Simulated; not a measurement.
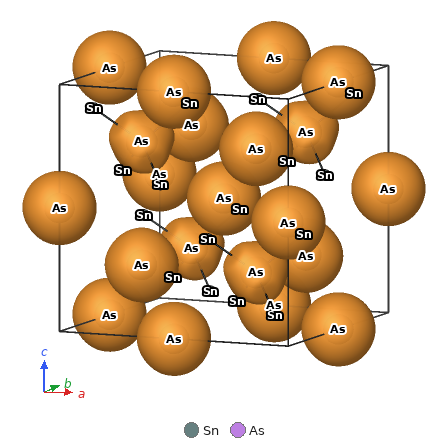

The picture shows: Sn$_{4}$As$_{3}$. Isosurface of the ELF at 0.55 (orange), seen slightly off an axis. Core shells and regions of very low density are left out. Sticks mark near contacts.

Space group F-43m; a structure generated by program, which may or may not match a known phase; computed without spin polarisation.

Level of theory: DFT PBE, scalar-relativistic, plane waves, PAW.

In a PAW calculation such maps are meaningful between the atoms, not at the nuclei.

The calculation's input:

```
crystal:
  lattice:
    - [0.0, 5.0482529051, 5.0482529051]
    - [5.0482529051, 0.0, 5.0482529051]
    - [5.0482529051, 5.0482529051, 0.0]
  atoms:
    - { symbol: Sn, position: [0.1043411429, 0.6869765712, 0.1043411429] }
    - { symbol: Sn, position: [0.1043411429, 0.1043411429, 0.1043411429] }
    - { symbol: Sn, position: [0.6869765712, 0.1043411429, 0.1043411429] }
    - { symbol: Sn, position: [0.1043411429, 0.1043411429, 0.6869765712] }
    - { symbol: As, position: [0.5, 0.5, 0.5] }
    - { symbol: As, position: [0.75, 0.75, 0.75] }
    - { symbol: As, position: [0.25, 0.25, 0.25] }
basis:
  ecutwfc: 420
kpoints:
  mp_grid: { grid: [6, 6, 6] }
  band_path:
    path:
      - [[0.0, 0.0, 0.0], [-0.5, -0.5, 0.0], [-0.375, -0.375, 0.25]]
      - [[-0.375, 0.0, 0.375], [0.0, 0.0, 0.0], [0.0, 0.0, 0.5], [-0.5, -0.25, 0.25], [-0.5, -0.5, 0.0]]
    npoints: 14
hamiltonian:
  xc: pbe
scf:
  occupations: { method: gaussian, width: 0.1 }
  n_extra_bands: 17
output:
  forces: true
  stress: true
  eigenvalues: true
  populations: true
  dos: { projected: true, de: 0.02, nscf_kmesh: { grid: [8, 8, 8] } }
  bader: true
  write_density: true
  write_potential: true
  elf: true
  volumetric_format: npy
```

Command:

```sh
dft run input.yaml --threads 1 --pin off --max-ram 2560MiB --backend cpu --events-out ev --progress --plain --runs-dir out
```

Below, planes, directions and counts refer to the conventional cell (a = 10.10 Å, b = 10.10 Å, c = 10.10 Å, α = 90.00°, β = 90.00°, γ = 90.00°).

Where are the electrons localised?

At this value the surface marks out four regions on As in which the atom's valence shell and bonds are merged and eight regions wrapped around As (the valence shell of each), counted in one cell of 28 atoms. Any copies at cell faces, edges or corners count once.

Values along some short contacts:
Sn–As (2.55 Å): the ELF is about 0.55 at the midpoint.

Metal or insulator at this level of theory?

It is metallic or semimetallic at this level of theory: no gap opens.

The PBE single point behind this (7 atoms in its input) needed 3 min on one thread of Intel Xeon Platinum 8259CL (Skylake/Cascade Lake), with a peak memory of 1.1 GiB. The host was shared, so the time is rough. The program was a development build.
